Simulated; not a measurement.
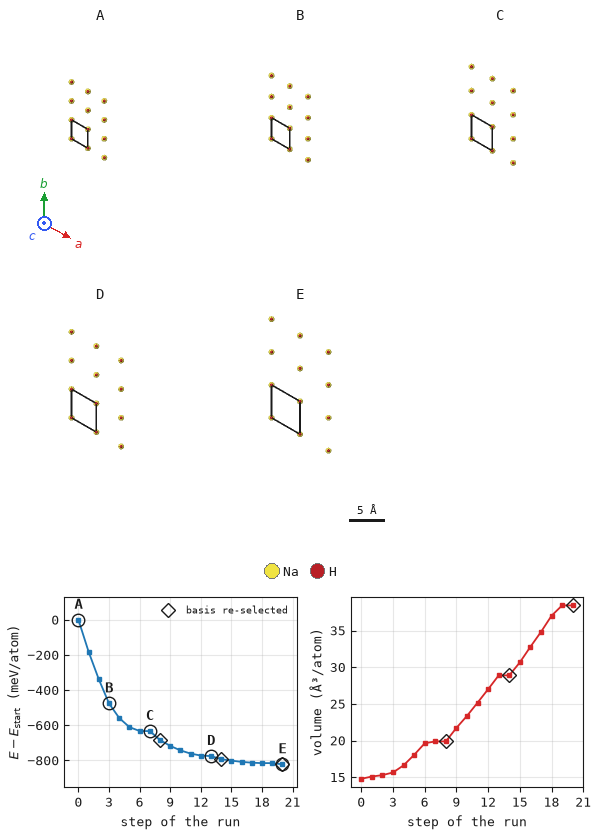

Frames of a relaxation of solid NaH (a generated structure, set up in P6/mmm) (coarse preliminary run), marked on the history of the run. A ball-and-stick model of the cell of the calculation, repeated 2 × 3 × 1 with one cell outlined, seen along the c axis.

Level of theory: DFT PBE, scalar-relativistic, plane waves, PAW.

Input
```yaml
crystal:
  lattice:
    - [2.71460677, 0.0, 0.0]
    - [-1.35730338, 2.35091842, 0.0]
    - [0.0, 0.0, 4.63466192]
  atoms:
    - { symbol: Na, position: [0.0, 0.0, 0.5] }
    - { symbol: H, position: [0.0, 0.0, 0.0] }
basis:
  ecutwfc: 420
kpoints:
  mp_grid: { grid: [9, 9, 4] }
hamiltonian:
  xc: pbe
scf:
  occupations: { method: gaussian, width: 0.1 }
  lower_state_search: "off"
output:
  forces: true
  stress: true
  eigenvalues: true
relax:
  adjacent_minimum: "off"
  f_tol: 0.04
  max_steps: 70
  cell: { stress_tol: 0.4 }
```

Command:
```bash
dft run input.yaml --threads 1 --pin off --max-ram 2048MiB --backend cpu --events-out ev --progress --plain --runs-dir out
```

Question: What happens along the run?

Answer: No atom moves by more than 0.005 Å relative to the cell. The drawn cell changes as follows: a = b 2.715 → 4.717 Å (+73.8 %), c 4.635 → 3.988 Å (−14.0 %); the volume changes by +159.8 %. Among the contacts that change: Na1–Na1 2.715 → 4.717 Å, Na1–H2 2.317 → 1.994 Å. The space group stays P6/mmm (No. 191). The energy falls by 822 meV per atom in 17 accepted moves (20 points after the start). All forces vanish by symmetry, so only the cell relaxes. Pressure: 5.11 GPa at the start and 0.19 GPa at the end. At 3 points the geometry stayed and the basis and grid were re-selected for the new cell (energy shift of 50.9 meV per atom at most each time). Cost: 22 s on 1 thread of Arm Neoverse V2 (shared host), peak memory 0.3 GiB. Energy changes below include the shifts from bases selected anew. From step 0 to 3: volume +5.8 %, energy −476 meV per atom. From step 3 to 7: volume +27.1 %, energy −157 meV per atom. From step 7 to 13: volume +45.3 %, energy −142 meV per atom. From step 13 to 20: volume +33.0 %, energy −47.0 meV per atom.
